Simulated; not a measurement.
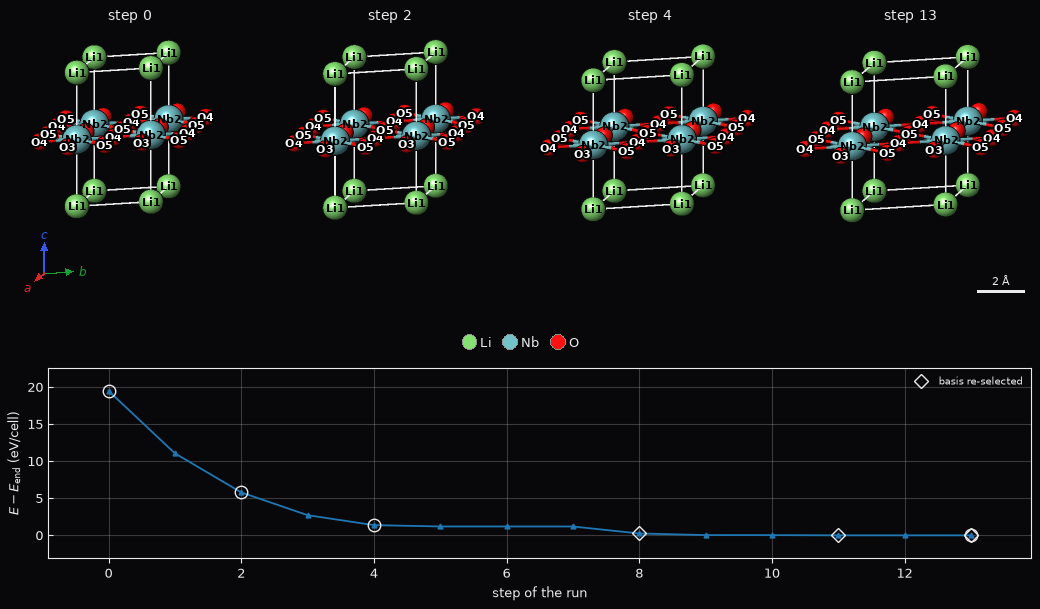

Frames of a relaxation of crystalline LiNbO₃ (a generated structure, set up in P6/mmm) (coarse preliminary run), marked on the history of the run. A ball-and-stick model of the cell of the calculation, seen slightly off an axis.

All numbers below come from an electronic-structure code, DFT PBE, scalar-relativistic, plane waves, PAW.

Input file:
```yaml
crystal:
  lattice:
    - [3.33122075, 0.0, 0.0]
    - [-1.66561038, 2.8849218, 0.0]
    - [0.0, 0.0, 5.87168899]
  atoms:
    - { symbol: Li, position: [0.0, 0.0, 0.0] }
    - { symbol: Nb, position: [0.0, 0.0, 0.5] }
    - { symbol: O, position: [0.5, 0.0, 0.5] }
    - { symbol: O, position: [0.0, 0.5, 0.5] }
    - { symbol: O, position: [0.5, 0.5, 0.5] }
basis:
  ecutwfc: 420
kpoints:
  mp_grid: { grid: [6, 6, 4] }
hamiltonian:
  xc: pbe
scf:
  occupations: { method: gaussian, width: 0.1 }
  lower_state_search: "off"
output:
  forces: true
  stress: true
  eigenvalues: true
relax:
  adjacent_minimum: "off"
  f_tol: 0.04
  max_steps: 70
  cell: { stress_tol: 0.4 }
```

Command:
```bash
dft run input.yaml --threads 1 --pin off --max-ram 2560MiB --backend cpu --events-out ev --progress --plain --runs-dir out
```

Describe the path.

No atom moves by more than 0.005 Å relative to the cell. The volume changes by +51.9 %, with a = b 3.331 → 4.193 Å (+25.9 %), c 5.872 → 5.629 Å (−4.1 %). Near-neighbour distances that change, for instance: Nb2–O3 1.666 → 2.097 Å, O3–O4 1.666 → 2.097 Å, Li1–Nb2 2.936 → 2.815 Å. The space group stays P6/mmm (No. 191). The energy falls by 19.487 eV per cell of the calculation in 10 accepted moves (13 points after the start). All forces vanish by symmetry, so only the cell relaxes. Pressure: 201.38 GPa at the start and 0.02 GPa at the end. At 3 points the geometry stayed and the basis and grid were re-selected for the new cell (energy shift of 0.942 eV per cell of the calculation at most each time). The run took 25 s on 1 thread of Arm Neoverse V2 (shared host), peak memory 0.36 GiB. Energy changes below include the shifts from bases selected anew. From step 0 to 2: volume +20.4 %, energy −13.691 eV per cell of the calculation. From step 2 to 4: volume +14.3 %, energy −4.417 eV per cell of the calculation. From step 4 to 13: volume +10.4 %, energy −1.378 eV per cell of the calculation.

Limits of the set-up: without a dispersion correction the spacing of layers or molecules that only dispersion holds together is unreliable.
